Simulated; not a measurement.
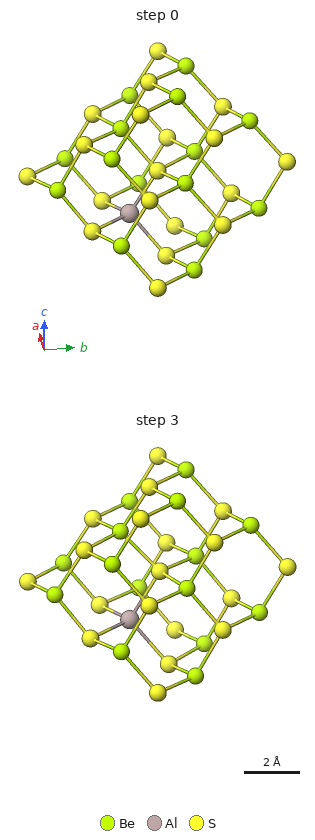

The structure of a defect cell of composition Be31AlS32 (cell charge +1) before (top) and after (bottom) a relaxation, at one scale.

A ball-and-stick model of the atoms within 5.0 Å of the atom that moves most (axes of the cell of the calculation (origin shifted)), seen from a free direction.

Level of theory: DFT, PBEsol, PAW, plane waves. Settings: plane-wave cutoff 420 eV; k-point mesh 1 × 1 × 1; mesh shifted by (0.25, 0.25, 0.25); no spin polarisation; atoms relaxed in a fixed cell; force threshold 0.03 eV/Å; at most 80 steps.

Question: What changed between the two?

Answer: Over 3 geometry steps the energy falls by 1.486 eV per cell of the calculation. Largest force component: 2.6 eV/Å at the start, 0.0062 eV/Å at the end. The atom that moves furthest is an S atom (0.19 Å along [2 2 3]). By element the largest moves are S 0.19 Å, Be 0.11 Å, Al 0.05 Å. The lattice vectors keep their values. Near-neighbour distances that change, for instance: Al–S 2.024 → 2.238 Å, Al–S 2.042 → 2.234 Å, Al–S 2.112 → 2.233 Å, Be–S 2.035 → 2.114 Å. Among the angles between lasting bonds that change: S–Be–S 111.6° → 104.7°, Be–S–Al 112.7° → 106.1°, S–Be–S 110.6° → 104.7°. The run took 3.2 s on 1 × NVIDIA GB200 with 8 threads of Arm Neoverse-V2, peak memory 1.7 GiB.

Limits of the set-up: the cell is charged, on a uniform background, and energies carry no finite-size correction.
